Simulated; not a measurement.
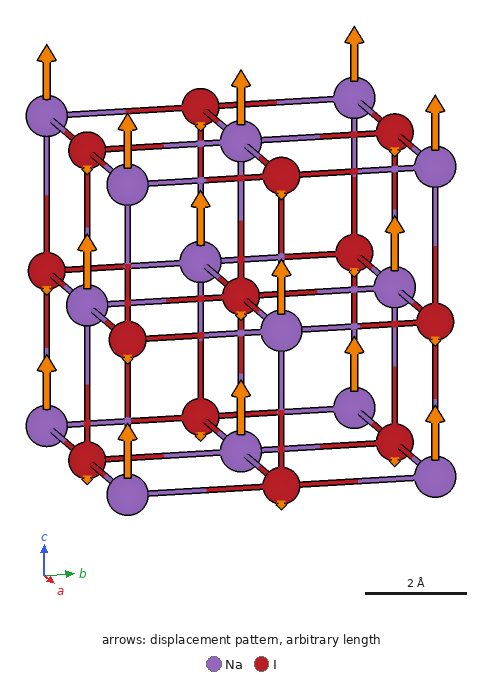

The lowest optical mode of a crystal of NaI (a generated structure), space group Fm-3m (No. 225), at the zone centre. The orange arrows are the displacements of the atoms (eigenvector over the root of the mass), of arbitrary overall length and sign. Style: ball-and-stick. Shown: the conventional cell (4 times the calculation's cell), slightly off an axis. Lengths and directions refer to the drawn axes.

The calculation used DFT PBE+D3(BJ), scalar-relativistic, plane waves, PAW.

Input
```yaml
crystal:
  lattice:
    - [-2.2483048499, 2.2483048499, 3.1795731996]
    - [2.2483048499, -2.2483048499, 3.1795731996]
    - [2.2483048499, 2.2483048499, -3.1795731996]
  atoms:
    - { symbol: Na, position: [0.0, 0.0, 0.0] }
    - { symbol: I, position: [0.5, 0.5, 0.0] }
basis:
  ecutwfc: 420
kpoints:
  mp_grid: { grid: [8, 8, 8] }
hamiltonian:
  xc: pbe
  dispersion: d3bj
scf:
  occupations: { method: fixed }
output:
  eigenvalues: true
phonons:
  method: dfpt
  dielectric: true
  rigid_motions: translations
  eigenvectors: true
  qmesh: [4, 4, 4]
  temperatures: { t_max: 1000, t_step: 100 }
  qpath:
    path:
      - [[0.0, 0.0, 0.0], [0.50000052, -0.50000052, 0.0], [0.62500026, -0.37500079, 3.9e-07]]
      - [[0.37500039, -0.37500039, 0.37500039], [0.0, 0.0, 0.0], [0.49999974, -7.9e-07, 7.9e-07], [0.50000052, -0.50000052, 0.25000026], [0.50000052, -0.50000052, 0.0]]
    npoints: 8
```

Run as
```bash
dft run input.yaml --threads 1 --pin off --max-ram 2048MiB --backend cpu --events-out ev --progress --plain --runs-dir out
```

Frequencies are those without the non-analytic (LO–TO) term.

> Is the structure stable against all modes at this point?

Yes: this softest mode has a real frequency, and so have all others here. That speaks for this wave vector alone: the rest of the zone isn't judged here. This is the T₁u mode (triply degenerate; one member of the set is drawn) at 128 cm⁻¹, the only optical level, infrared-active by symmetry. The Na sublattice moves against the I sublattice, along c; it stretches short I–Na bonds (3.18 Å); the kinetic energy is shared as Na 85 %, I 15 %. Its infrared intensity is 4.9 (D/Å)²/amu for the set. The value is the transverse one; the longitudinal partner lies at 179 cm⁻¹.

Run time: the PBE+D3(BJ) phonon run behind this took 11 min on one thread of Arm Neoverse V1, with a peak memory of 1.2 GiB. The host was shared, so the time is rough. The program was a development build.
